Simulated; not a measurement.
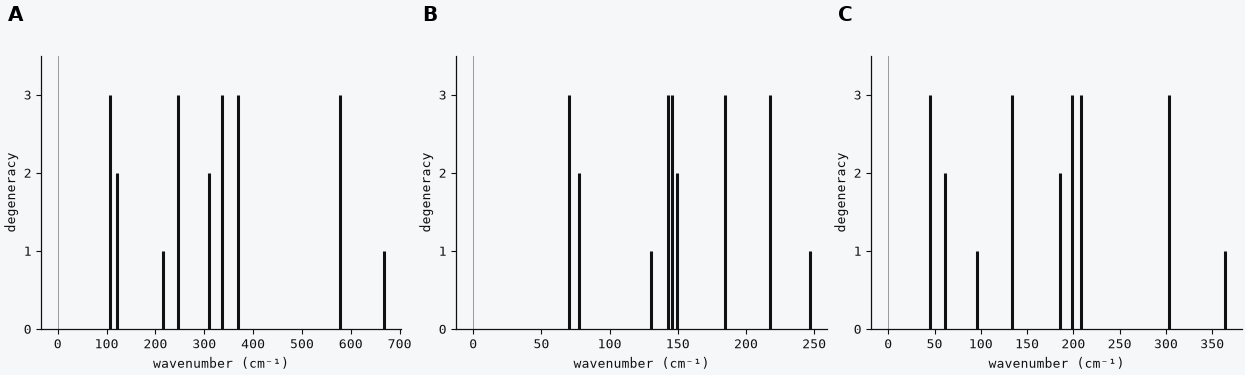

Each panel shows the zone-centre optical phonon frequencies (the three acoustic modes are left out) for one of these solids: CdS, I-43m (No. 217), 33.0 Å³/atom; NaCl, I-43m (No. 217), 38.7 Å³/atom; ZnO, I-43m (No. 217), 15.4 Å³/atom.

Computed with an electronic-structure code: harmonic phonon frequencies at the zone centre with atoms at rest in the given cell, without the long-range term of polar modes, the three translations left out, imaginary frequencies are negative; plane waves with PAW datasets, Γ-centred k mesh. Level: PBE, no spin polarisation.

Q: Match the panels to the solids.

A: A is ZnO (modes from 107.7 to 668.7 cm⁻¹); B is NaCl (modes from 69.9 to 246.8 cm⁻¹); C is CdS (modes from 44.8 to 363.6 cm⁻¹).

For CdS, limits of the calculation: response not fully shown to be converged on the k mesh.

Cost: 3 timed runs behind this (PBE phonon) needed 3.7 to 22 min of wall time each, on one thread of Arm Neoverse V1 or Arm Neoverse V2. The hosts were shared, so the times are rough. The program was a development build.
